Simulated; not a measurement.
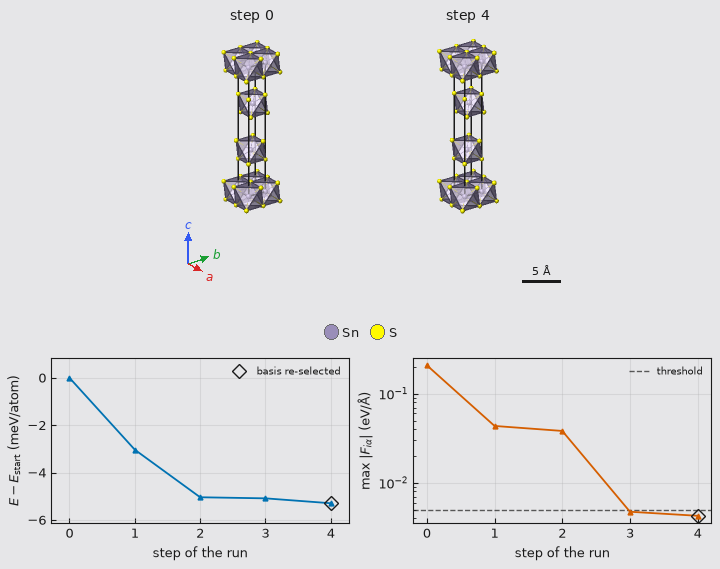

First and last geometry of a relaxation of crystalline SnS2 (built on the CdCl2 (3R octahedral) bulk type), with the history of the run. Style: polyhedral. Shown: the conventional cell (3 times the calculation's cell), slightly off an axis. Lengths and directions refer to the drawn axes.

Computed with an electronic-structure code, DFT, PBE-D3(BJ), plane waves, PAW. Set-up: plane-wave cutoff 420 eV; k-point mesh 8 × 8 × 8; occupations fermi dirac; smearing width 0.02 eV; no spin polarisation; cell and atoms relaxed; force threshold 0.005 eV/Å.

**Read the history and describe the run.**

It converged. After 3 accepted moves (4 points after the start) the energy has fallen by 5.3 meV per atom. The largest force component goes from 0.21 to 0.0043 eV/Å. Pressure: 2.47 GPa at the start and 0.02 GPa at the end. The SCF was repeated once at an unchanged geometry on a basis and grid sized afresh for the cell, which shifted the energy by 0.2 meV per atom at most. The largest moves relative to the cell, 0.008 Å, are those of S atoms. Sn stays in place. The volume changes by +3.4 %, with a = b 3.623 → 3.668 Å (+1.3 %), c 17.584 → 17.725 Å (+0.8 %). Among the contacts that change: S–Sn 2.558 → 2.582 Å. The space group stays R-3m (No. 166). Cost: 9.6 s on 2 threads of Arm Neoverse V1, with other jobs on the host, peak memory 0.45 GiB.

```csv
step,"E − E(0), meV/atom","largest force component, eV/Å","pressure, GPa","volume, Å³/atom",note
0,0.00,0.2085,2.47,22.205,
1,-3.03,0.0435,-0.83,23.413,
2,-5.04,0.0382,-0.15,22.928,
3,-5.09,0.0047,0.03,22.952,
4,-5.29,0.0043,0.02,22.952,"same geometry, new basis"
```
